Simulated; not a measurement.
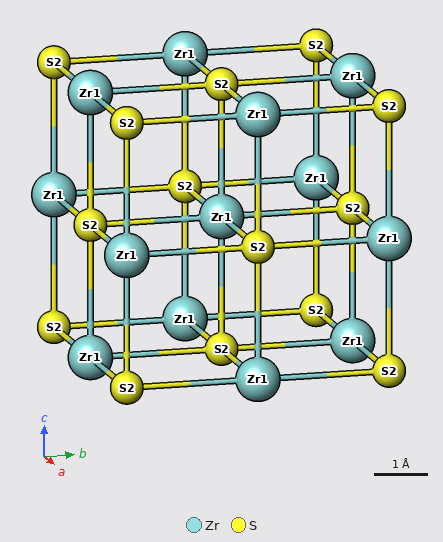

The structure as given in the input (ball-and-stick view of the cell 4 times as large as that of the calculation, set on its symmetry axes, seen slightly off an axis; atoms are numbered from 1 in the order of the input). An atom can appear more than once, as a periodic image. Near neighbours in the periodic cell (some may lie outside the picture): Zr has 6 S at 2.61 Å; S has 6 Zr at 2.61 Å.

**ZrS: a failed or faulty run and its cure**

System: ZrS (Fm-3m, 2 atoms in the cell).
Method of run 1: DFT, PBE, plane waves, PAW, Ueff = 4 eV on S f.

The structure was built on a prototype by a generator; it need not be a known phase. Text and figures count atoms from 1; the logs count them from 0 in places.

**Input, run 1**
```yaml
crystal:
  lattice:
    - [0.0, 2.6134080416, 2.6134080416]
    - [2.6134080416, 0.0, 2.6134080416]
    - [2.6134080416, 2.6134080416, 0.0]
  atoms:
    - { symbol: Zr, position: [0.5, 0.5, 0.5] }
    - { symbol: S, position: [0.0, 0.0, 0.0] }
basis:
  ecutwfc: 420
  ecutrho_ratio: 4
kpoints:
  mp_grid: { grid: [12, 12, 12] }
hamiltonian:
  xc: pbe
  hubbard: { sites: [{ species: S, l: f, u_eff: 4.0 }] }
scf:
  occupations: { method: gaussian, width: 0.05 }
  max_iter: 100
output:
  forces: true
  stress: true
```

Launched with:
```bash
dft run input.yaml --threads 4 --pin off --max-ram 7168MiB --backend cpu --events-out ev --progress --plain --runs-dir out
```

Hardware: 4 threads of Arm Neoverse V1, 24 GiB of memory available, shared host.

**Output (run 1)**
```
Error: inconsistent input (hamiltonian.hubbard.sites[].l, hamiltonian.hubbard.sites[].shell): the file of S doesn't list 4f, and it can't be added: PBE doesn't bind the shell 4f of the free atom, whose level lies at +1.13 eV. Type an atom or ion with it (hamiltonian.pseudopotentials.projection_atoms), take another file or name another shell
```

Question: What should be changed in this input?

Answer: A setting was made wrong on purpose: a U on a shell that isn't there (`hamiltonian.hubbard`). The program refused the input: “inconsistent input (hamiltonian.hubbard.sites[].l, hamiltonian.hubbard.sites[].shell): the file of S doesn't list 4f, and it can't be added: PBE doesn't bind the shell 4f of the free atom, whose level lies at +1.13 eV …”

A run of the same system that converges differs from this input as follows (lines with − go, lines with + come):
```diff
-  hubbard: { sites: [{ species: S, l: f, u_eff: 4.0 }] }
-  max_iter: 100
+  eigenvalues: true
```

**Output, shortened to warnings, some set-up lines, iterations and results (run 2)**
```
Basis set: ecut = 420 eV, 725 PW (Γ), exchange–correlation on 50×50×50 points (8 copies of the dense FFT grid, shifted against one another)
Symmetry: 48 space group operations
k-points: 72 of 1728
Initial density: superposition of atomic densities (neutral atoms: chi_scale 0, normalization atom), corrected by the library's trained network
[...]
SCF iter   1: F=—  HF=-5088.683224 eV  |F-HF|=—  |Δ(HF+E_count)|=         —  Δρ=1.41e-3  dr2=3.32e-4  ethr=1.77e-3  ⟨swp⟩=5.4  Hψ=11751  notcnv=0
SCF iter   2: F=—  HF=-5088.681215 eV  |F-HF|=—  |Δ(HF+E_count)|=   2.01e-3  Δρ=9.52e-4  dr2=2.74e-4  ethr=1.85e-6  ⟨swp⟩=2.1  Hψ=2323  notcnv=0  defer=46
SCF iter   3: F=—  HF=-5088.681290 eV  |F-HF|=—  |Δ(HF+E_count)|=   7.55e-5  Δρ=3.95e-4  dr2=5.17e-5  ethr=1.52e-6  ⟨swp⟩=2.7  Hψ=1635  notcnv=0  defer=46
SCF iter   4: F=—  HF=-5088.681277 eV  |F-HF|=—  |Δ(HF+E_count)|=   1.28e-5  Δρ=6.27e-5  dr2=1.50e-6  ethr=2.87e-7  ⟨swp⟩=2.5  Hψ=1495  notcnv=0  defer=46
SCF iter   5: F=-5088.681278 eV  HF=-5088.681278 eV  |F-HF|=3.34e-9  |Δ(HF+E_count)|=   2.24e-7  Δρ=1.46e-5  dr2=8.46e-8  ethr=8.31e-9  ⟨swp⟩=1.8  Hψ=1310  notcnv=0  defer=46
SCF iter   6: F=-5088.681278 eV  HF=-5088.681278 eV  |F-HF|=1.25e-9  |Δ(HF+E_count)|=   1.14e-8  Δρ=3.64e-6  dr2=4.96e-9  ethr=4.70e-10  ⟨swp⟩=5.7  Hψ=5420  notcnv=0
SCF 1 converged in 6 iterations: F = -5088.681278 eV  dr2 = 4.96e-9
SCF converged after 6 iterations
Free energy (F): -5088.681278 eV
Harris-Foulkes:  -5088.681278 eV  (|F-HF|=1.25e-9)
Internal energy: -5088.678986 eV  (E = F + TS)
E sigma→0 (E₀):  -5088.680132 eV
Entropy (-TS):   -0.002292 eV (-1.146 meV/atom)
Fermi energy:    14.812309 eV
--- Per-component energies (eV) ---
  E_band       = -68.756670
  E_kinetic    = 445.075933
  E_local      = -691.392116  (includes V_loc(G=0)·N_el)
  E_nonlocal   = 107.749005
  E_hartree    = 218.414817
  E_xc         = -261.143199
  E_vxc        = -281.727077  (∫ρ·V_xc dr)
  E_paw        = -3554.429364  (= ΣΔE_a)
  E_vpaw       = -85.292708  (= ΣTr[D̂ρ^β])
  E_aug_tail   = 0.000027  (compensation charges beyond the density's cutoff)
  E_ewald      = -1352.954090
  E_smearing   = -0.002292  (= −TS)
  E_closure    = -0.000000  (closes the sum)
  Σ components = -5088.681278   (vs F -5088.681278, Δ=0.00e0)
--- Forces (eV/Å), atoms counted from 1 ---
  atom   1  Zr     0.00000000     0.00000000    -0.00000000
  atom   2  S     -0.00000000     0.00000000    -0.00000000
  max |Σ_I F_I| component: 3.31e-29 eV/Å
--- Stress (GPa, compression-positive) ---
        0.000243       0.000000       0.000000
        0.000000       0.000243       0.000000
        0.000000       0.000000       0.000243
  P = ⅓ Tr σ = 0.0002 GPa (0.002 kbar)
```

**The two runs side by side**

| quantity | run 1 | run 2 |
| --- | --- | --- |
| outcome | refused | converged |
| free energy per atom (eV) | – | −2544.3406 |
| gap on the mesh (eV) | – | 0.00 |
| pressure (GPa) | – | 0.00 |
| volume per atom (Å³) | – | 17.85 |
| largest force (eV/Å) | – | 0.000 |
| SCF iterations | – | 6 |
| irreducible k-points | – | 72 |
| plane waves at Γ | – | 725 |
